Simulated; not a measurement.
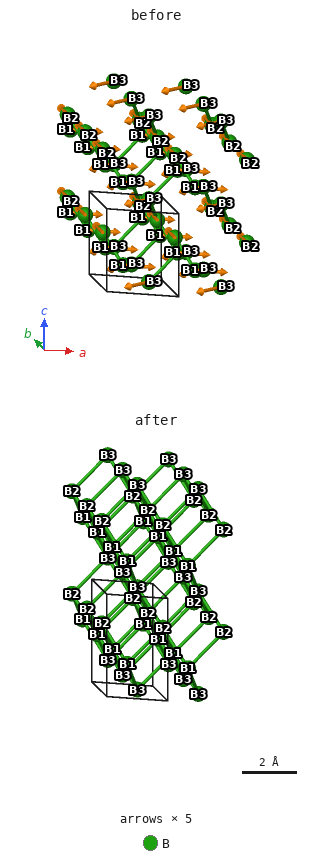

The structure of a crystal of B (built on the trigonal selenium_152 type) (coarse preliminary run) before (top) and after (bottom) a relaxation, at one scale. The orange arrows give the displacements (the part carried along by the change of the cell is left out), 5 times their true length.

The picture is a ball-and-stick view of the cell of the calculation, repeated 2 × 3 × 2 with one cell outlined, seen slightly off an axis.

Case: trigonal selenium type (P3_121, No. 152).

Level of theory: DFT PBEsol, scalar-relativistic, plane waves, PAW.

The input:
```yaml
crystal:
  lattice:
    - [2.791248457, 0.0, 0.0]
    - [-1.3956242285, 2.417292072, 0.0]
    - [0.0, 0.0, 3.1667648111]
  atoms:
    - { symbol: B, position: [0.2254, 0.0, 0.3333333333] }
    - { symbol: B, position: [0.0, 0.2254, 0.6666666667] }
    - { symbol: B, position: [0.7746, 0.7746, 0.0] }
basis:
  ecutwfc: 420
kpoints:
  mp_grid: { grid: [9, 9, 6] }
hamiltonian:
  xc: pbesol
scf:
  occupations: { method: gaussian, width: 0.1 }
  lower_state_search: "off"
output:
  forces: true
  stress: true
  eigenvalues: true
relax:
  adjacent_minimum: "off"
  f_tol: 0.04
  max_steps: 70
  cell: { stress_tol: 0.4 }
```

Q: What changed between the two?

A: Over 10 accepted moves (13 points after the start) the energy falls by 611 meV per atom. The largest force component goes from 4.8 to 0.011 eV/Å. The pressure goes from 33.53 to −0.15 GPa. The line search rejected the trial step at point 7 of the run, counted from 0. The SCF was repeated twice at an unchanged geometry on a basis and grid sized afresh for the cell, which shifted the energy by 9.2 meV per atom at most. The largest moves relative to the cell, 0.26 Å, are those of B1, B2 and B3. B1 goes along +a. The drawn cell changes as follows: a = b 2.791 → 2.358 Å (−15.5 %), c 3.167 → 3.917 Å (+23.7 %); the volume changes by −11.8 %. Some distances before and after: B1–B2 1.517 → 1.890 Å, B1–B2 (another image) 2.196 → 1.884 Å. The space group (tolerance 0.01 Å) goes from P3_121 (No. 152) to R-3m (No. 166). The run took roughly 13 core-seconds on a shared host.
